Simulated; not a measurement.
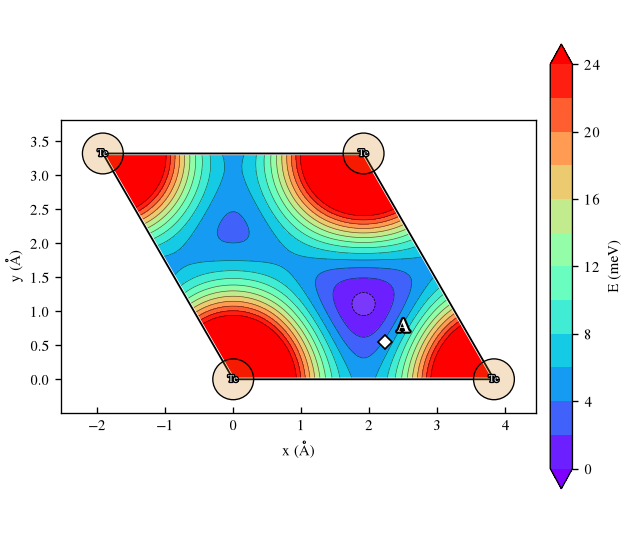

CO on a two-dimensional sheet of Te₂Pt of the 1H type (12 atoms of substrate and one adsorbate in a 2 × 2 cell). CO (O end down) is moved over the surface cell at a fixed height above a rigid substrate; the origin of the map has the adsorbate above Te5; the height is held at 3.40 Å. Places are given modulo a cell vector. The map is drawn in real space over the plane of the surface. The grid has 6 × 6 points; 10 points were computed and 26 follow by symmetry. Places are given in fractions of the 1 × 1 surface cell. Energies: meV, counted from the lowest grid point. At a fixed height the lowest place need not be the adsorption site. Level of theory: DFT PBE+D3(BJ), scalar-relativistic, plane waves, PAW. Settings: cutoff 420 eV, k-mesh 6×6×1, gaussian smearing 0.1 eV, no spin polarisation.

The picture shows filled contours, labelled circles for the atoms of the top layer and small ones for the second layer, the outline of one cell of the plane, one colour for all values above the top of the scale, the point A. Between grid points the surface is interpolated.

> Is A at rest? If not, where is it pushed?

A, at (4/6, 1/6) of the cell vectors, is not a stationary point. The computed force is 0.014 eV/Å in the plane, pointing up and left in the picture (components −0.012 and 0.008 eV/Å).

PAW datasets: the set soft_1.

Cost: a run of the calculation behind this (14 atoms in its input) took 23 min of wall time on 2 threads of Arm Neoverse V1. Command: `dft run input.yaml --threads 2 --pin off --max-ram 6144MiB --backend cpu --events-out ev --progress --plain --runs-dir out`. The host was shared, and the program was a development build.
